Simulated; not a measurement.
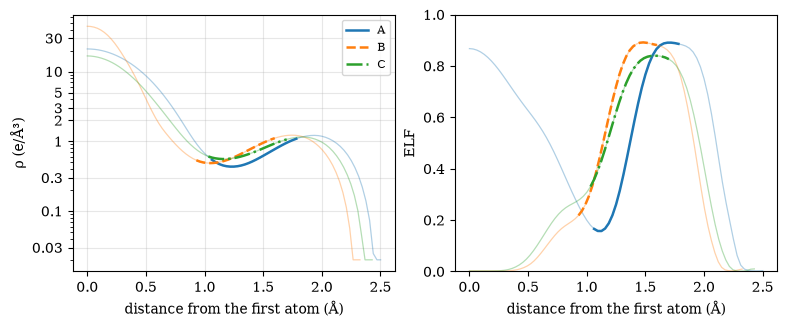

ZnAg2SnS4. Valence electron density and electron localisation function along straight lines between neighbouring atoms. Thin, pale parts lie inside the atomic spheres.

Space group I-4; a generated structure, not necessarily the stable one.

Computed with DFT PBEsol, scalar-relativistic, plane waves, PAW.

Core electrons are frozen (PAW), and the valence fields are smoothed inside the atomic spheres.

```cif
data_structure
_symmetry_space_group_name_H-M 'P 1'
_symmetry_Int_Tables_number 1
_cell_length_a 5.7156
_cell_length_b 5.7156
_cell_length_c 10.9113
_cell_angle_alpha 90.000
_cell_angle_beta 90.000
_cell_angle_gamma 90.000
_cell_volume 356.45
loop_
_atom_site_label
_atom_site_type_symbol
_atom_site_fract_x
_atom_site_fract_y
_atom_site_fract_z
_atom_site_occupancy
Zn1 Zn 0.50000 0.00000 0.25000 1
Zn2 Zn 0.00000 0.50000 0.75000 1
Ag1 Ag 0.00000 0.00000 0.00000 1
Ag2 Ag 0.50000 0.50000 0.50000 1
Ag3 Ag 0.00000 0.50000 0.25000 1
Ag4 Ag 0.50000 0.00000 0.75000 1
Sn1 Sn 0.00000 0.00000 0.50000 1
Sn2 Sn 0.50000 0.50000 0.00000 1
S1 S 0.73119 0.24279 0.12935 1
S2 S 0.23119 0.74279 0.62935 1
S3 S 0.24279 0.26881 0.87065 1
S4 S 0.74279 0.76881 0.37065 1
S5 S 0.26881 0.75721 0.12935 1
S6 S 0.76881 0.25721 0.62935 1
S7 S 0.25721 0.23119 0.37065 1
S8 S 0.75721 0.73119 0.87065 1
```

Q: Which curve belongs to which contact (Ag–S, Sn–S and Zn–S)? The first atom named is at distance zero.

A: Curve A: Ag–S (2.50 Å): the density is about 0.43 e/Å³ at the midpoint; the ELF peaks at about 0.90 in the valence shell of S, 0.8 Å from its nucleus, and drops to about 0.15 between the two atoms. Curve B: Zn–S (2.32 Å): ρ is about 0.52 e/Å³ halfway; the ELF peaks at about 0.90 in the valence shell of S, 0.8 Å from its nucleus, and is about 0.55 at the midpoint. Curve C: Sn–S (2.43 Å): ρ at the midpoint is about 0.56 e/Å³; the ELF peaks at about 0.85 in the valence shell of S, 0.9 Å from its nucleus, and is about 0.55 at the midpoint.

Timing: the run behind this (8 atoms in its input) took 16 s of wall time on 4 threads of AMD EPYC 9R45 (Zen 5), with a peak memory of 1.2 GiB. Command: `dft run input.yaml --threads 4 --pin off --max-ram 10240MiB --backend cpu --events-out ev --progress --plain --runs-dir out`. The host was shared, and the program was a development build.
